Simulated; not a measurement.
**Molecular dynamics, with input and output: N (part 5 of 5)**

The same run, continued: N (disordered cell, 24 atoms in the cell); DFT PBE-D3(BJ), scalar-relativistic, plane waves, PAW, no spin polarisation; cutoff 420 eV, 1×1×1 k-mesh, Fermi–Dirac smearing of 0.05 eV. It belongs to a series of runs on one base structure; here: dynamics from the start.

Geometry of the input (Å; fractional positions):
```
8.8621  0.0000  0.0000
0.0000  8.8621  0.0000
0.0000  0.0000  8.8621
N  0.1442  0.3699  0.3117
N  0.1814  0.3801  0.1933
N  -0.0866  1.0599  0.2068
N  -0.1511  0.9742  0.2698
N  0.7826  0.6243  0.5285
N  0.8616  0.6221  0.4324
N  0.1255  0.9585  0.5354
N  0.1366  0.8375  0.5629
N  0.7336  0.8936  0.8943
N  0.8081  0.9008  0.7951
N  0.4336  0.6364  0.3561
N  0.4268  0.7317  0.2763
N  0.7066  0.3005  0.7420
N  0.8006  0.2636  0.6694
N  0.8545  0.5377  1.0495
N  0.9122  0.5530  0.9403
N  0.5798  0.2938  0.1632
N  0.6170  0.3147  0.2801
N  0.4961  0.0037  0.6018
N  0.5272  0.0209  0.4825
N  0.4641  0.5818  0.9175
N  0.4351  0.5944  0.7971
N  0.1654  0.8367  1.0177
N  0.2084  0.9226  0.9385
```

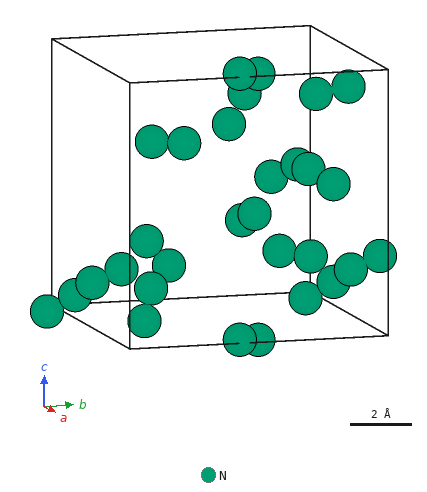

Fig. 1: The geometry at step 300 of the log (spheres-only view of the cell of the calculation, seen slightly off an axis).

Results in brief

- outcome: finished
- mean temperature over the second half: 705 K
- trajectory: 300 steps, 300 fs
- ensemble: nvt_langevin
- temperature in the input: 700.0 K
- time step: 1 fs
- electrons treated: 120
- potential energy (free energy of the electrons) (last step): −9216.6550 eV
- Fermi energy (last step): −2.722 eV
- largest force (length of the vector) (last step): 4.829 eV/Å
- wall time: 15 min
- peak memory: 0.54 GiB

Notes

The input asks for low accuracy. The k-point mesh may be coarse for a cell of this size, so the results may not be converged. So short a trajectory is not equilibrated. The logged temperature at the start can lie below the typed one, since it is counted over all degrees of freedom.
